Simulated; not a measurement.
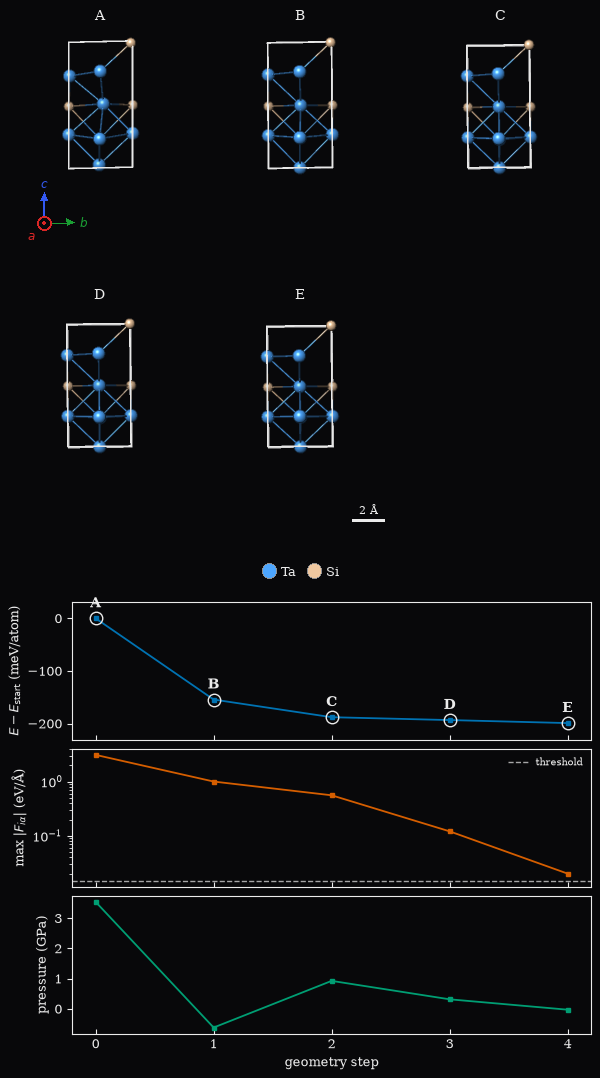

Frames of a relaxation of crystalline Ta$_{3}$Si (built on the Cu3Au (L1_2)_221 type) (coarse preliminary run), marked on the history of the run. The picture is a ball-and-stick view of the cell of the calculation, seen along the a axis.

All numbers below come from DFT r2SCAN, scalar-relativistic, plane waves, PAW. Set-up: plane-wave cutoff 500 eV; k-point mesh 6 × 6 × 4; occupations gaussian; smearing width 0.1 eV; no spin polarisation; cell and atoms relaxed; force threshold 0.015 eV/Å; at most 120 steps.

Q: Describe the path.

A: The run was cut off at its time limit before it had confirmed the relaxation, so the last structure need not be the relaxed one. The atom that moves furthest relative to the cell is a Si atom (0.27 Å along [3 2 1]). Largest moves by element: Si 0.27 Å, Ta 0.24 Å. The volume changes by −0.6 %, with a 4.182 → 4.311 Å (+3.1 %), b 4.034 → 4.074 Å (+1.0 %), c 7.977 → 7.607 Å (−4.6 %), α 88.8° → 90.0°, β 91.4° → 90.0°, γ 88.8° → 90.0°. Among the contacts that change: Ta–Ta 3.143 → 2.787 Å, Si–Ta 3.166 → 2.875 Å, Ta–Ta 3.155 → 2.880 Å, Ta–Ta 2.612 → 2.869 Å. The space group (tolerance 0.01 Å) goes from P1 (No. 1) to Pmmm (No. 47). Over 4 geometry steps the energy falls by 199 meV per atom. Largest force component: 3.1 eV/Å at the start, 0.02 eV/Å at the end. The pressure goes from 3.54 to −0.03 GPa. From step 0 to 1: a Ta atom moves most (0.20 Å), volume +0.2 %, energy −154 meV per atom. From step 1 to 2: a Si atom moves most (0.12 Å), volume −1.0 %, energy −33.5 meV per atom. From step 2 to 3: a Ta atom moves most (0.06 Å), volume +0.1 %, energy −5.4 meV per atom. From step 3 to 4: a Ta atom moves most (0.06 Å), energy −5.7 meV per atom.

```csv
step,"E − E(0), meV/atom","largest force component, eV/Å","pressure, GPa","volume, Å³/atom"
0,0.00,3.1088,3.54,16.808
1,-154.27,1.0021,-0.62,16.834
2,-187.79,0.5593,0.93,16.670
3,-193.23,0.1211,0.32,16.691
4,-198.95,0.0201,-0.03,16.701
```

Run time: the r2SCAN cell relaxation behind this (8 atoms in its input) was stopped at its time limit after 9.2 min of wall time on one thread of Intel Xeon Platinum 8259CL (Skylake/Cascade Lake), with a peak memory of 0.9 GiB. Launch command: `dft run input.yaml --threads 1 --pin off --max-ram 3072MiB --backend cpu --events-out ev --progress --plain --runs-dir out`. The host was shared with other jobs. The program was a development build.
